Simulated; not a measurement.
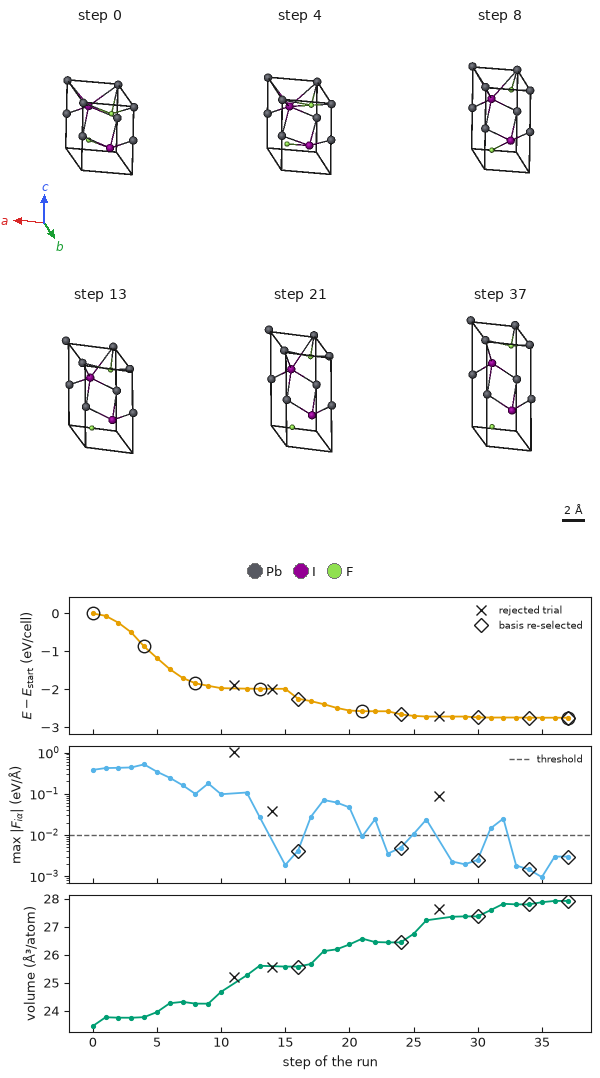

Frames of a relaxation of a crystal of PbIF (built on the NaBeAs-194 type type), marked on the history of the run. A ball-and-stick model of the cell of the calculation, reduced to other axes, seen from a free direction. Lengths and directions refer to the drawn axes.

Case: shaken.

Theory: DFT, PBEsol, plane waves, PAW. Settings: plane-wave cutoff 420 eV; k-point mesh 6 × 6 × 4; occupations fermi dirac; smearing width 0.05 eV; no spin polarisation; cell and atoms relaxed; force threshold 0.01 eV/Å; at most 120 steps.

Question: Describe the path.

Answer: The atom that moves furthest relative to the cell is an F atom (1.87 Å along −c). Largest moves by element: F 1.87 Å, I 0.63 Å, Pb 0.35 Å. Cell: a 4.787 → 4.203 Å (−12.2 %), b 4.795 → 4.272 Å (−10.9 %), c 7.013 → 10.858 Å (+54.8 %), α 90.9° → 90.1°, β 91.2° → 89.5°, γ 119.0° → 120.8°. Volume +19.0 %. Among the contacts that change: I–Pb 3.199 → 4.437 Å, I–Pb 3.311 → 4.417 Å, F–Pb 3.356 → 2.335 Å, F–I 2.667 → 3.615 Å. New near contacts form: F–Pb (3.36 → 2.34 Å). Near contacts open: I–Pb (3.20 → 4.44 Å), I–Pb (3.31 → 4.42 Å). Bond angles that change, for instance: I–Pb–I 96.8° → 82.6°, Pb–I–Pb 96.8° → 82.6°, I–Pb–I 83.0° → 97.1°. The space group stays P1 (No. 1). The energy falls by 2.745 eV per cell of the calculation in 29 accepted moves (37 points after the start). The largest force component goes from 0.38 to 0.003 eV/Å. The pressure goes from 0.57 to 0.00 GPa. The line search rejected the trial steps at points 11, 14, 27 of the run, counted from 0. At 5 points the geometry stayed and the basis and grid were re-selected for the new cell (energy shift of 0.260 eV per cell of the calculation at most each time). Energy changes below include the shifts from bases selected anew. From step 0 to 4: an F atom moves most (0.80 Å), volume +1.4 %, energy −0.869 eV per cell of the calculation. From step 4 to 8: an F atom moves most (0.79 Å), volume +2.0 %, energy −0.970 eV per cell of the calculation. From step 8 to 13: a Pb atom moves most (0.49 Å), volume +5.6 %, energy −0.144 eV per cell of the calculation. From step 13 to 21: a Pb atom moves most (0.13 Å), volume +3.8 %, energy −0.590 eV per cell of the calculation. From step 21 to 37: an I atom moves most (0.12 Å), volume +5.1 %, energy −0.172 eV per cell of the calculation.

```
step  E − E(0), meV/atom  largest force component, eV/Å  pressure, GPa  volume, Å³/atom                      note
   0                0.00                         0.3806           0.57           23.457                          
   1              -10.45                         0.4213          -0.18           23.771                          
   2              -40.74                         0.4275          -0.08           23.756                          
   3              -83.09                         0.4359           0.19           23.754                          
   4             -144.83                         0.5178           0.81           23.775                          
   5             -195.29                         0.3435           1.51           23.956                          
   6             -244.28                         0.2451           1.07           24.272                          
   7             -282.87                         0.1617           0.57           24.321                          
   8             -306.52                         0.0993           0.09           24.258                          
   9             -317.45                         0.1784           0.15           24.256                          
  10             -327.79                         0.0977           0.45           24.679                          
  11             -313.68                         1.0361           2.00           25.203                  rejected
  13             -330.52                         0.0275          -0.04           25.607                          
  14             -330.53                         0.0387           0.11           25.573                  rejected
  16             -374.04                         0.0042           1.96           25.580  same geometry, new basis
  17             -384.67                         0.0278           1.78           25.671                          
  19             -414.24                         0.0615           0.82           26.193                          
  20             -425.93                         0.0468           0.22           26.367                          
  21             -428.79                         0.0093          -0.14           26.576                          
  23             -429.12                         0.0035          -0.01           26.442                          
  24             -442.81                         0.0049           0.65           26.442  same geometry, new basis
  26             -452.27                         0.0238           0.10           27.230                          
  27             -451.07                         0.0884          -0.22           27.648                  rejected
  28             -452.32                         0.0023           0.01           27.357                          
  30             -455.96                         0.0025           0.13           27.370  same geometry, new basis
  31             -456.69                         0.0144           0.09           27.591                          
  33             -456.59                         0.0018           0.00           27.798                          
  34             -457.36                         0.0015           0.02           27.798  same geometry, new basis
  36             -457.31                         0.0030           0.00           27.921                          
  37             -457.48                         0.0030           0.00           27.921  same geometry, new basis
```

Cost: the PBEsol relaxation behind this (6 atoms in its input) took 4.3 min on 2 threads of AMD EPYC 9B45 (Zen 5), with a peak memory of 0.77 GiB. Command: `dft run input.yaml --threads 2 --pin off --max-ram 2211MiB --backend cpu --events-out ev --progress --plain --runs-dir out`. The host was shared, and the program was a development build.
